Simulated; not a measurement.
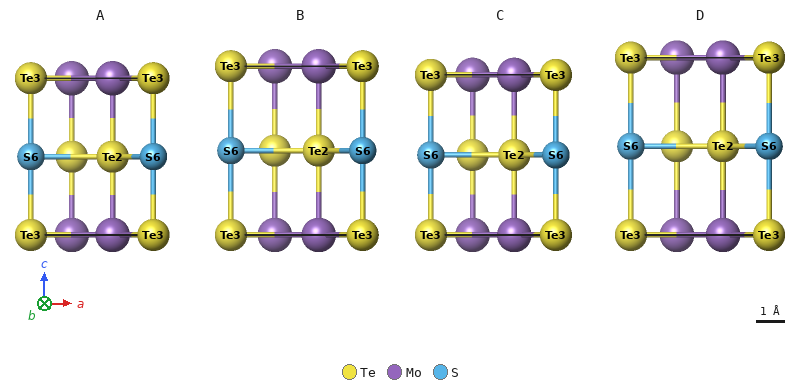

4 geometries from one relaxation of a crystal of Te3Mo2S (a generated structure, set up in P6/mmm) (coarse preliminary run), in shuffled order. Style: ball-and-stick. Shown: the cell of the calculation, along the b axis.

Computed with DFT PBE, scalar-relativistic, plane waves, PAW. (plane-wave cutoff 420 eV; k-point mesh 6 × 6 × 4; occupations gaussian; smearing width 0.1 eV; collinear spin; cell and atoms relaxed; force threshold 0.04 eV/Å; at most 70 steps)

Put them in the order of the run, from the start to the converged end.

Answer. D, B, C, A. They are steps 0, 1, 2, 5, at +671 meV per atom, +277 meV per atom, +25.1 meV per atom relative to the last. Over 4 accepted moves (5 points after the start) the energy falls by 671 meV per atom. All forces vanish by symmetry, so only the cell relaxes. The pressure goes from −15.84 to −0.09 GPa. At 1 point the geometry stayed and the basis and grid were re-selected for the new cell (energy shift of 0.9 meV per atom at most each time). The atoms keep their places relative to the cell (all moves are under 0.005 Å). Cell: a = b 5.728 → 5.081 Å (−11.3 %), c 6.368 → 5.626 Å (−11.7 %). Volume −30.5 %. Near-neighbour distances that change, for instance: Mo–Te 3.307 → 2.934 Å, Mo–Mo 3.307 → 2.934 Å, Te–Te 3.307 → 2.934 Å, S–Te 3.307 → 2.934 Å. The space group stays P6/mmm (No. 191). The program noted that the starting moments weren't kept. The run may lie on a higher electronic state than the lowest, so the end point isn't shown to be the ground-state structure.

Timing: the PBE cell relaxation behind this (6 atoms in its input) took 3.3 min of wall time on one thread of Intel Xeon Platinum 8259CL (Skylake/Cascade Lake), with a peak memory of 0.71 GiB. The command was `dft run input.yaml --threads 1 --pin off --max-ram 2560MiB --backend cpu --events-out ev --progress --plain --runs-dir out`. The host was shared with other jobs. The program was a development build.
